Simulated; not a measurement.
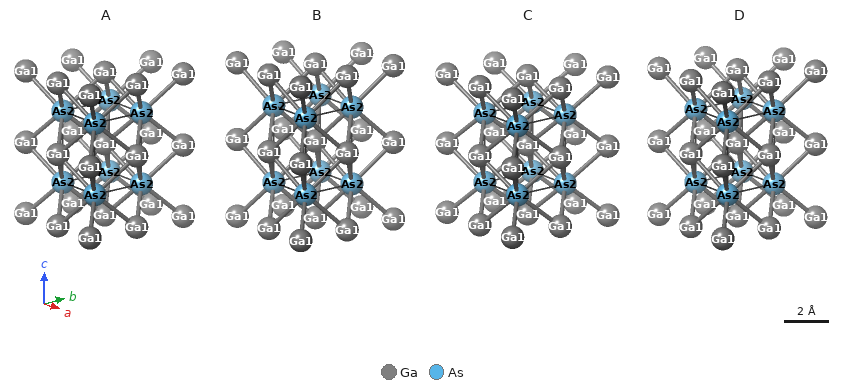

4 geometries from one relaxation of a crystal of GaAs (a generated structure, set up in P-6m2), in shuffled order. The picture is a ball-and-stick view of the cell of the calculation, seen slightly off an axis.

The run lets cell and atoms move.

These are results of Kohn-Sham DFT of a periodic cell, PBEsol0, built-in PAW, not measurements. Set-up: plane-wave cutoff 420 eV; k-point mesh 5 × 5 × 4; occupations fermi-dirac; smearing width 0.05 eV; no spin polarisation; cell and atoms relaxed; force threshold 0.01 eV/Å; at most 40 steps.

> Order the frames from highest to lowest energy.

B, D, A, C. They are steps 0, 1, 2, 7, at +0.218 eV per cell of the calculation, +0.108 eV per cell of the calculation, +48.4 meV per cell of the calculation relative to the last. No atom moves by more than 0.005 Å relative to the cell. The volume changes by −4.5 %, with a = b 3.606 → 3.713 Å (+3.0 %), c 3.573 → 3.218 Å (−9.9 %). Among the contacts that change: As2–As2 3.573 → 3.218 Å, Ga1–As2 2.744 → 2.680 Å. Among the angles between lasting bonds that change: Ga1–As2–Ga1 81.3° → 73.8°, As2–Ga1–As2 81.3° → 73.8°, As2–Ga1–As2 82.2° → 87.7°. The space group stays P-6m2 (No. 187). Over 6 accepted moves (7 points after the start) the energy falls by 0.218 eV per cell of the calculation. All forces vanish by symmetry, so only the cell relaxes. Pressure: −5.08 GPa at the start and −0.01 GPa at the end. The SCF was repeated once at an unchanged geometry on a basis and grid sized afresh for the cell, which shifted the energy by 0.9 meV per cell of the calculation at most. The run took 89 s on 1 × NVIDIA H100 80GB HBM3 with 2 threads of AMD EPYC 7R13 Processor (Zen 3) (shared host), peak memory 2 GiB.

Limits of the set-up: the k-point mesh may be coarse for a cell with partly filled bands.
